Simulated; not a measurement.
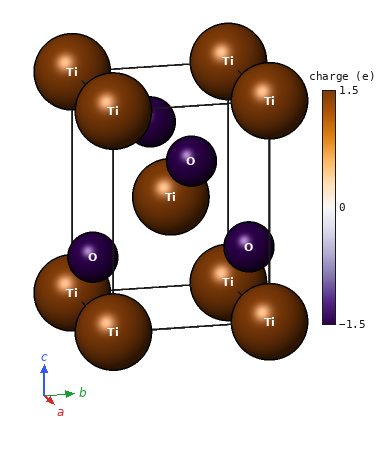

View slightly off an axis, drawn as a spheres-only model. The frame is the simulation cell; atoms at its boundary are shown with their periodic copies. The atoms of this TiO cell are coloured by their Bader charge.

Level of theory and settings: DFT, PAW plane waves, PBEsol+U, a 420 eV plane-wave basis, the zone sampled with 7×7×5 points, Fermi-Dirac smearing of 0.044 eV, U_eff = 5.10 eV on Ti d, collinear spins. The state is ferromagnetic.

Q: Give the charges by element.

A: Most positive: Ti; most negative: O. Charges: about Ti +1.5 e; O -1.5 e.

Note that this is a generated cell, made by putting these elements into a known structure type (the compound may or may not exist in this form), and that it hasn't been relaxed. It went into a calculation with the program.

At this level of theory the cell isn't at rest (compressed, at 5 GPa), so its distances can differ from those at equilibrium, the more so the softer the solid, and its magnetic state may change on relaxation.

Run time: the run behind this (4 atoms in its input) took 30 s on one thread (processor not recorded). The program was a development build.
